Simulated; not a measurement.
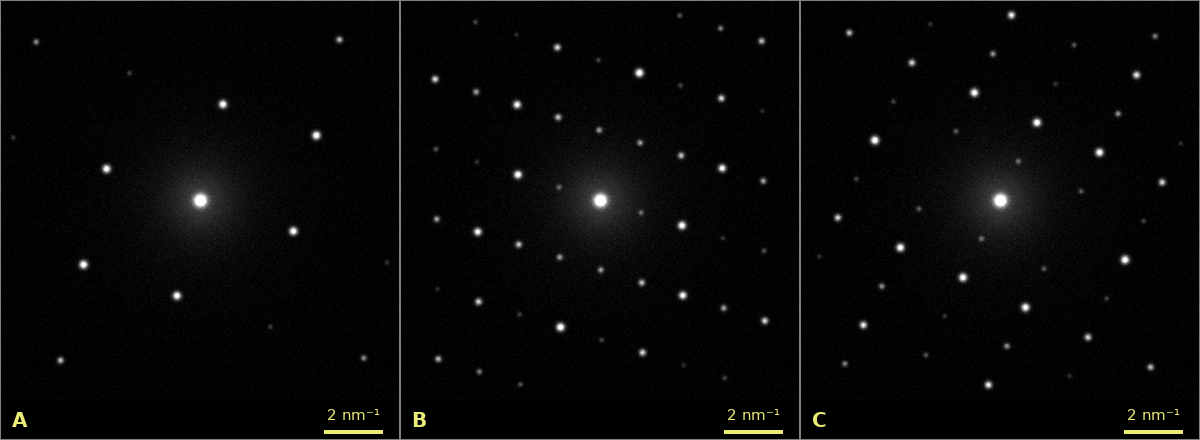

Kinematic zone-axis patterns, calculated for 200 keV electrons with B = 0.5 Å².

All three come from InSb, space group Cmcm (No. 63), a = 4.29 Å, b = 13.31 Å, c = 4.12 Å. Structure: the geometry relaxed with DFT PBE, scalar-relativistic, plane waves, PAW; the starting structure was generated, so it need not be a known form of this composition.

```
atom  site  symmetry       x       y       z
  In    4c       m2m  0.0000  0.1676  0.7500
  Sb    4c       m2m  0.0000  0.4014  0.7500
```

Question: Assign the zone axes [001], [011], [100] to A, B and C.

Answer: A is [011]: centred rectangular net of -1 -1 1 at d = 2.90 Å and 1 -1 1 at d = 2.90 Å, at 85.1°. B is [001]: centred rectangular net of 0 2 0 at d = 6.65 Å and 1 1 0 at d = 4.08 Å, at 72.1°. C is [100]: rectangular net of 0 2 0 at d = 6.65 Å and 0 0 1 (itself extinct) at d = 4.12 Å, at 90.0°.

The PBE cell relaxation behind this (4 atoms in its input) needed 73 s of wall time on one thread (processor not recorded). The program was a development build.
